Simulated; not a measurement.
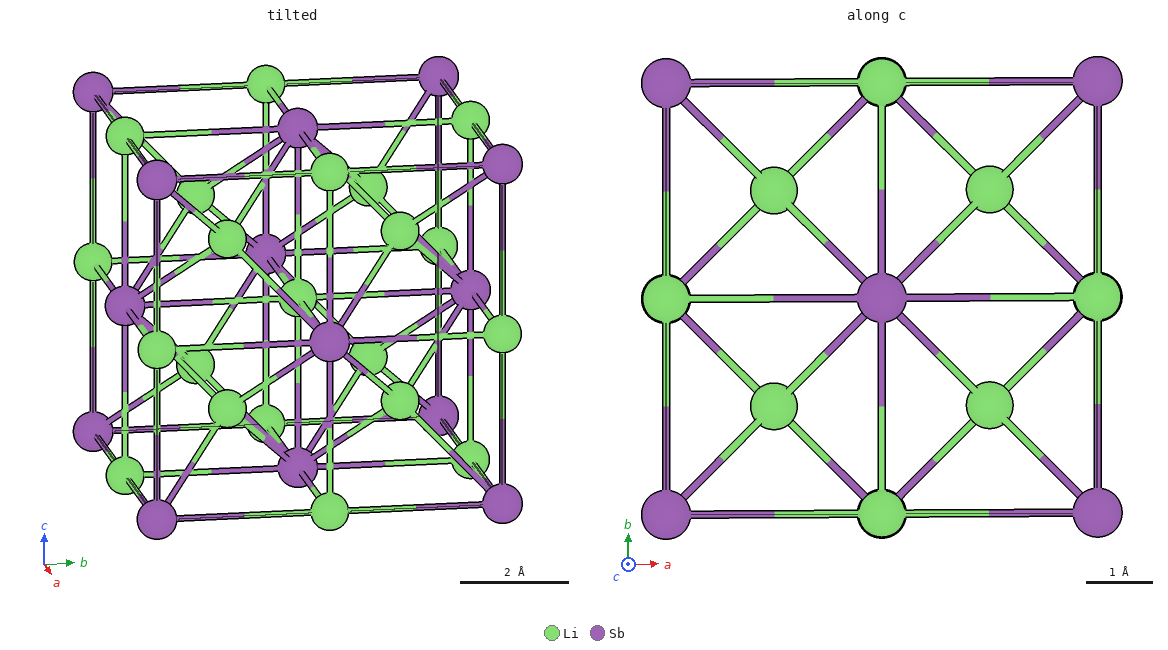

The figure gives a ball-and-stick picture of the atoms, viewed slightly off an axis and along the c axis. Atoms at the boundary of the drawn cell (a repeat of the simulation cell) (the box) are drawn once for each face, edge or corner they touch.

Li3Sb, a = 6.543 Å, b = 6.543 Å, c = 6.543 Å, α = 90.00°, β = 90.00°, γ = 89.71°. Strictly the space group is Immm (No. 71, within 0.01 Å). It is a distorted form of a face-centred cubic structure, space group Fm-3m (No. 225) within 0.25 Å: D0₃ (BiF₃ or Fe₃Al type). The structure comes from a structure type filled with these elements by a generator (whether the compound takes this form wasn't checked). The cell was then strained or its atoms displaced on purpose. A calculation with the program used it as input.

This one geometry was computed with an electronic-structure code (DFT, plane waves, PAW) at three levels of theory: r2SCAN, PBE and HSE06. It was relaxed with r2SCAN and then strained.

Question: How does the band gap change with the level of theory?

Answer: PBE: a gap of 0.70 eV, indirect; r2SCAN: a gap of 1.09 eV, indirect; HSE06: a gap of 1.17 eV, indirect.

Question: Collect the results in a table.

Answer:
| level | cutoff (eV) | k-mesh of the run's cell | gap (eV) | pressure (GPa) |
| --- | --- | --- | --- | --- |
| r2SCAN | 500 | 8×8×8 | 1.09 | 0.0 |
| PBE | 420 | 8×8×8 | 0.70 | 0.1 |
| HSE06 | 420 | 6×6×6 | 1.17 | -0.5 |

Gaps are taken on the k-mesh, the band path or extra points of each run.

Wall time of the runs with 4 atoms in the input: PBE single point, 11 s; r2SCAN single point, 24 s; HSE06 single point, 8.4 min. They ran on 2 threads (processor not recorded). The times give a sense of scale, and aren't a controlled comparison. The program was a development build.
